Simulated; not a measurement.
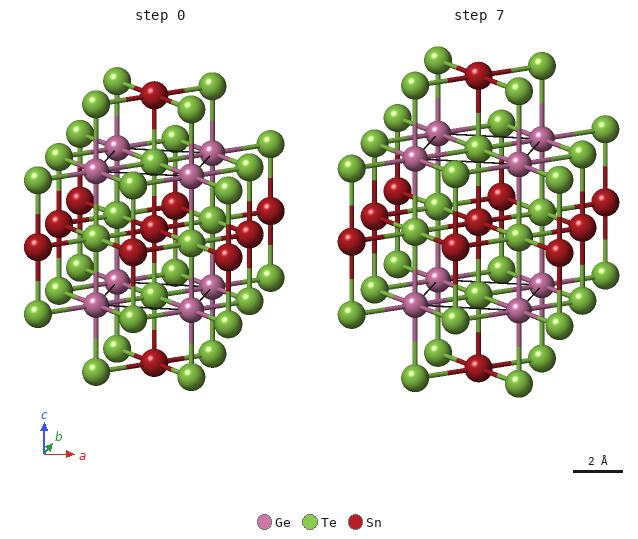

The structure of solid SnGeTe₂ (a generated structure, set up in P4/mmm) before (left) and after (right) a relaxation, at one scale.

A ball-and-stick model of the cell of the calculation, seen slightly off an axis.

Theory: DFT, PBE, plane waves, PAW. (plane-wave cutoff 420 eV; k-point mesh 6 × 6 × 4; occupations fermi dirac; smearing width 0.02 eV; no spin polarisation; cell and atoms relaxed; force threshold 0.005 eV/Å)

**Describe what moved and what it gained.**

After 5 accepted moves (7 points after the start) the energy has fallen by 356 meV per atom. All forces vanish by symmetry, so only the cell relaxes. Pressure: 20.58 GPa at the start and 0.01 GPa at the end. At 2 points the geometry stayed and the basis and grid were re-selected for the new cell (energy shift of 3.0 meV per atom at most each time). The atoms keep their places relative to the cell (all moves are under 0.005 Å). The volume changes by +30.0 %, with a = b 4.032 → 4.397 Å (+9.0 %), c 5.702 → 6.233 Å (+9.3 %). Some distances before and after: Ge–Te 2.851 → 3.117 Å, Sn–Te 2.851 → 3.117 Å. The space group stays P4/mmm (No. 123).

Cost: the PBE relaxation behind this (4 atoms in its input) took 29 s of wall time on 2 threads (processor not recorded). The command was `dft run input.yaml --threads 2 --pin off --max-ram 2211MiB --backend cpu --events-out ev --progress --plain --runs-dir out`. The program was a development build.
